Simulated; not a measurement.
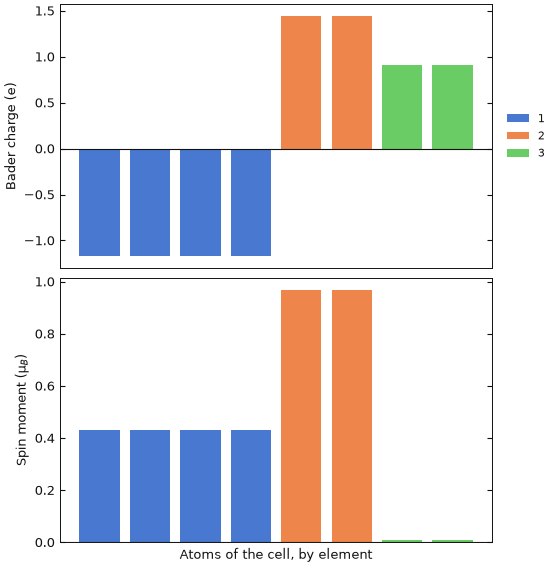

Bader charges of the atoms (positive: electrons lost), with their spin moments below.

Structure: LiCuO₂, space group C2/m (No. 12), 8 atoms in the cell.

Level of theory: DFT with r2SCAN, PAW plane waves, U = 3.24 eV, J = 0.51 eV on Cu d, spin-polarised, 4×7×5 k mesh.

Which number is which element?

Answer. 1 is O; 2 is Cu; 3 is Li. The Bader charges are Cu +1.44 e, Li +0.91 e and O −1.17 e.

The structure was built from a prototype or by substitution, so it need not be a known phase. The atoms aren't at rest in this cell (largest force 3.5 eV/Å), so the relaxed material can differ. The cell is at 23 GPa in this functional.

The run behind this (8 atoms in its input) needed 2.8 min on one thread (processor not recorded). The program was a development build.
